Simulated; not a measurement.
Input

```
crystal:
  lattice:
    - [3.345819283, 0.0, 0.0]
    - [-1.6729096415, 2.8975644955, 0.0]
    - [0.0, 0.0, 5.8673173375]
  atoms:
    - { symbol: Ca, position: [0.0, 0.0, 0.0] }
    - { symbol: Ca, position: [0.0, 0.0, 0.5] }
    - { symbol: O, position: [0.3333333333, 0.6666666667, 0.25] }
    - { symbol: O, position: [0.6666666667, 0.3333333333, 0.75] }
kpoints:
  mp_grid: { grid: [12, 12, 4] }
hamiltonian:
  xc: pbesol
scf:
  occupations: { method: fermi_dirac, width: 0.02 }
relax:
  f_tol: 0.005
  cell: {}
output:
  write_density: true
  write_potential: true
  elf: true
  volumetric_format: npy
```

Run with:

```sh
dft run input.yaml --threads 2 --pin off --max-ram 2211MiB --backend cpu --events-out ev --progress --plain --runs-dir out
```

Below, planes, directions and counts refer to the conventional cell (a = 3.30 Å, b = 3.30 Å, c = 5.79 Å, α = 90.00°, β = 90.00°, γ = 120.00°).

The fields are those of the run's last geometry, not of the input's.

Space group P6₃/mmc; started from the NiAs prototype, which need not be the ambient phase.

All numbers below come from DFT, PBEsol, plane waves, PAW.

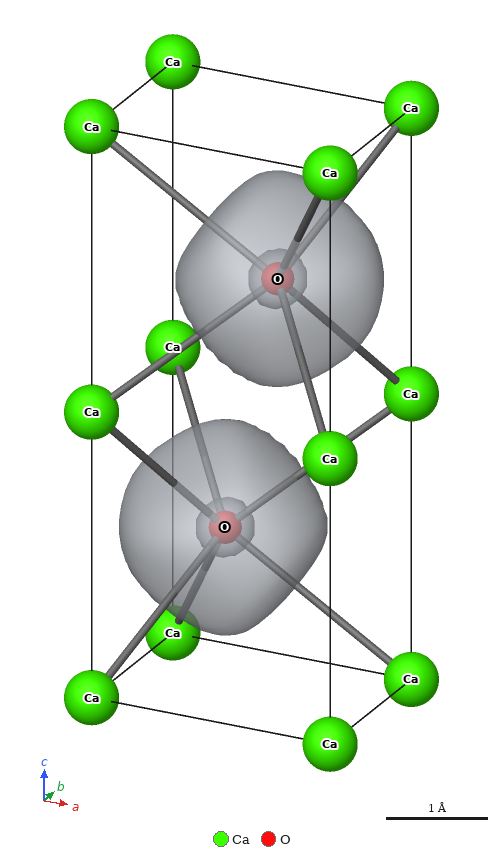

CaO. Isosurface of the ELF at 0.6 (grey), seen slightly off an axis. Core shells and regions of very low density are left out. Sticks mark near contacts.

In a PAW calculation such maps are meaningful between the atoms, not at the nuclei.

Describe the localisation domains.

Answer. The surface consists of two regions wrapped around O (the valence shell of each), counted in one cell of 4 atoms. Regions shared between cells count once.

Values along some short contacts:
Ca–O (2.39 Å): the ELF is about 0.10 at the midpoint; a largely ionic contact.

Does the calculation give a band gap?

Answer. It is gapped, with a Kohn–Sham gap of 3.8 eV on the k-point mesh, an upper bound to the gap of this method.

Run time: the PBEsol relaxation behind this (4 atoms in its input) took 13 s on 2 threads of Arm Neoverse V1, with a peak memory of 0.32 GiB. The host was shared with other jobs. The program was a development build.
